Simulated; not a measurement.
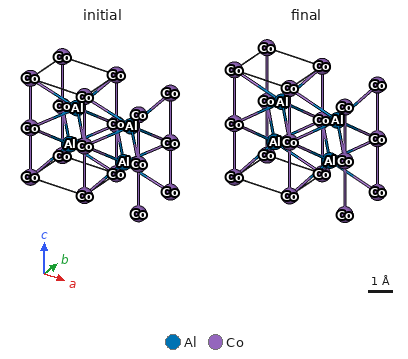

The structure of crystalline AlCo (a generated structure, set up in P6_3/mmc) (coarse preliminary run) before (left) and after (right) a relaxation, at one scale.

Style: ball-and-stick. Shown: the cell of the calculation, repeated 2 × 1 × 1 with one cell outlined, slightly off an axis.

Computed with DFT PBE, scalar-relativistic, plane waves, PAW. Settings: plane-wave cutoff 420 eV; k-point mesh 6 × 6 × 4; occupations gaussian; smearing width 0.1 eV; collinear spin; cell and atoms relaxed; force threshold 0.04 eV/Å; at most 70 steps.

Describe what moved and what it gained.

No atom moves by more than 0.005 Å relative to the cell. Cell: a = b 3.675 → 3.755 Å (+2.2 %), c 4.343 → 4.716 Å (+8.6 %). Volume +13.3 %. Some distances before and after: Co–Co 2.172 → 2.358 Å, Al–Co 2.383 → 2.468 Å. The space group stays P6_3/mmc (No. 194). After 5 accepted moves (7 points after the start) the energy has fallen by 120 meV per atom. All forces vanish by symmetry, so only the cell relaxes. The pressure goes from 21.25 to 0.02 GPa. The SCF was repeated twice at an unchanged geometry on a basis and grid sized afresh for the cell, which shifted the energy by 3.4 meV per atom at most.

The PBE cell relaxation behind this (4 atoms in its input) took 26 s of wall time on one thread of Arm Neoverse V2, with a peak memory of 0.34 GiB. Command: `dft run input.yaml --threads 1 --pin off --max-ram 2560MiB --backend cpu --events-out ev --progress --plain --runs-dir out`. The host was shared, and the program was a development build.
